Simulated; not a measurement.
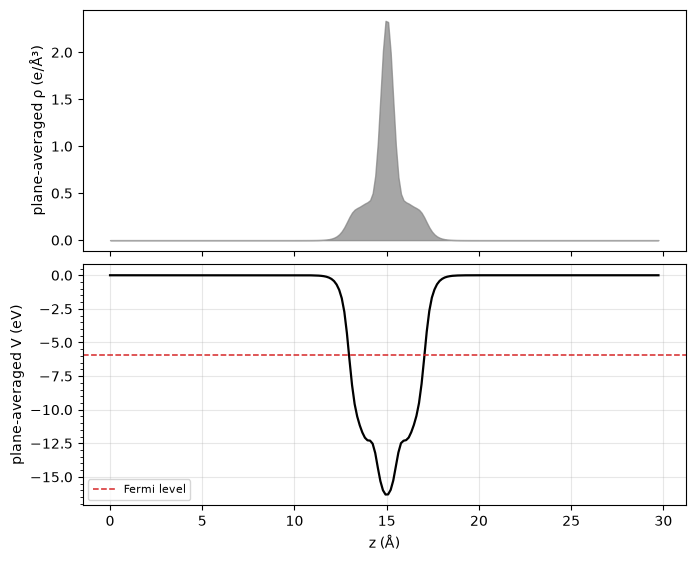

*HfS2. Plane average of the electrostatic potential (local pseudopotential plus Hartree) felt by an electron and of the valence pseudo-density across the slab.*

A structure generated by program, which may or may not match a known phase.

Method: DFT r2SCAN, scalar-relativistic, plane waves, PAW.

Core electrons are frozen (PAW), and the valence fields are smoothed inside the atomic spheres.

How far above the Fermi level of the calculation is the vacuum level?

Answer. 5.9 eV. The slab has a gap, so where the Fermi level lies in it, or at its edge, is a convention, and this isn't a work function in the metallic sense.

How thick is the slab, and how wide the vacuum?

Answer. The outermost nuclei are 2.9 Å apart, in 3 atomic planes; the rest of the cell's height, 27.0 Å, is vacuum.

The r2SCAN single point behind this (3 atoms in its input) took 93 s of wall time on one thread of Arm Neoverse V2, with a peak memory of 1.3 GiB. The host was shared with other jobs. The program was a development build.
